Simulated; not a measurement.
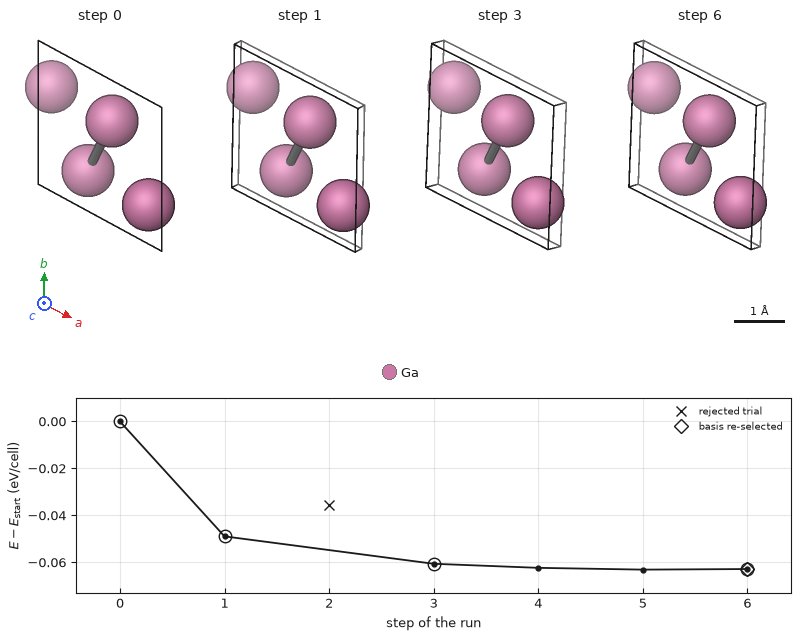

Frames of a relaxation of crystalline Ga (a generated structure, set up in P-1) (coarse preliminary run), marked on the history of the run. Style: ball-and-stick. Shown: the cell of the calculation, along the c axis.

Level of theory: DFT PBE, scalar-relativistic, plane waves, PAW. Settings: plane-wave cutoff 420 eV; k-point mesh 8 × 6 × 2; occupations gaussian; smearing width 0.1 eV; no spin polarisation; cell and atoms relaxed; force threshold 0.04 eV/Å; at most 70 steps.

**Describe the path.**

Over 4 accepted moves (6 points after the start) the energy falls by 62.8 meV per cell of the calculation. The largest force component goes from 0.037 to 0.0024 eV/Å. Pressure: −0.27 GPa at the start and 0.03 GPa at the end. The line search rejected the trial step at point 2 of the run, counted from 0. At 1 point the geometry stayed and the basis and grid were re-selected for the new cell (energy shift of 0.3 meV per cell of the calculation at most each time). The largest moves relative to the cell, 0.023 Å, are those of Ga atoms. Cell: a 2.831 → 2.764 Å (−2.4 %), b 2.904 → 2.905 Å (0.0 %), c 10.632 → 10.501 Å (−1.2 %), α 94.5° → 95.1°, β 91.6° → 93.2°, γ 118.2° → 114.7°. Volume −0.8 %. Some distances before and after: Ga–Ga 2.944 → 3.062 Å, Ga–Ga 2.831 → 2.764 Å, Ga–Ga 2.859 → 2.810 Å, Ga–Ga 2.800 → 2.773 Å. Among the angles between lasting bonds that change: Ga–Ga–Ga 61.8° → 65.3°, Ga–Ga–Ga 118.2° → 114.7°. The space group stays P-1 (No. 2). The run took 40 s on 1 thread of Arm Neoverse V2, on a shared host, peak memory 0.38 GiB. Energy changes below include the shifts from bases selected anew. From step 0 to 1: volume −0.4 %, energy −48.9 meV per cell of the calculation. From step 1 to 3: volume +0.2 %, energy −11.7 meV per cell of the calculation. From step 3 to 6: volume −0.6 %, energy −2.2 meV per cell of the calculation.
